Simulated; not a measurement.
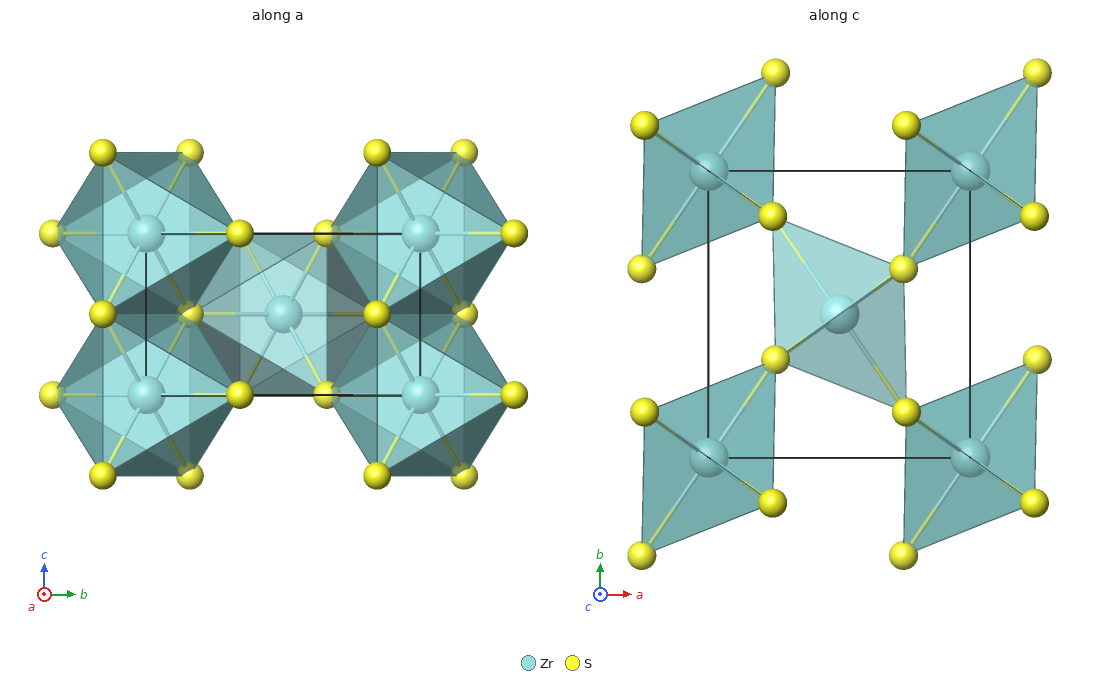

The image is a polyhedral drawing of a crystal, viewed along the a axis and along the c axis. Lines trace the edges of the simulation cell. Some neighbours outside the box are added.

The calculation's input:
```yaml
crystal:
  lattice:
    - [5.7501799181, 0.0, 0.0]
    - [0.0, 6.2991655381, 0.0]
    - [0.0, 0.0, 3.7094428311]
  atoms:
    - { symbol: Zr, position: [0.5, 0.5, 0.5] }
    - { symbol: Zr, position: [0.0, 0.0, 0.0] }
    - { symbol: S, position: [0.7554773851, 0.1586337235, 0.5] }
    - { symbol: S, position: [0.2445226149, 0.8413662765, 0.5] }
    - { symbol: S, position: [0.2554773851, 0.3413662765, 0.0] }
    - { symbol: S, position: [0.7445226149, 0.6586337235, 0.0] }
kpoints:
  mp_grid: { grid: [6, 6, 8] }
  band_path:
    path:
      - [0.0, 0.0, 0.0]
      - [0.5, 0.0, 0.0]
      - [0.5, 0.5, 0.0]
      - [0.0, 0.5, 0.0]
      - [0.0, 0.0, 0.5]
      - [0.5, 0.0, 0.5]
      - [0.5, 0.5, 0.5]
      - [0.0, 0.5, 0.5]
    npoints: 1
hamiltonian:
  xc: r2scan
  dispersion: rvv10
scf:
  occupations: { method: fermi_dirac, width: 0.03 }
  n_extra_bands: 5
output:
  forces: true
  stress: true
  eigenvalues: true
  write_density: true
  write_potential: true
  elf: true
  volumetric_format: npy
```
Run as:
```sh
dft run input.yaml --threads 2 --pin off --max-ram 2211MiB --backend cpu --events-out ev --progress --plain --runs-dir out
```

Electronic-structure method: DFT, r2SCAN+rVV10, plane waves, PAW. Parameters: plane-wave cutoff 500 eV, 6×6×8 k-points, Fermi-Dirac smearing of 0.03 eV, no spin polarisation.

Classify it as metallic or gapped, with the value.

A semiconductor at this level, with a gap of 0.78 eV, direct.

What is the computed pressure?

The computed pressure is 0.0 GPa, close to zero.

Provenance: a structure type filled with these elements by a generator (whether the compound takes this form wasn't checked). Earlier steps of the study, as a rule a relaxation of our own, may have changed the cell and positions, so they can lie some per cent off the listed ones. An electronic-structure calculation with the program was run on it.

The r2SCAN+rVV10 single point behind this (6 atoms in its input) took 42 s of wall time on 2 threads of Arm Neoverse V1, with a peak memory of 0.94 GiB. The host was shared, so the time is rough. The program was a development build.
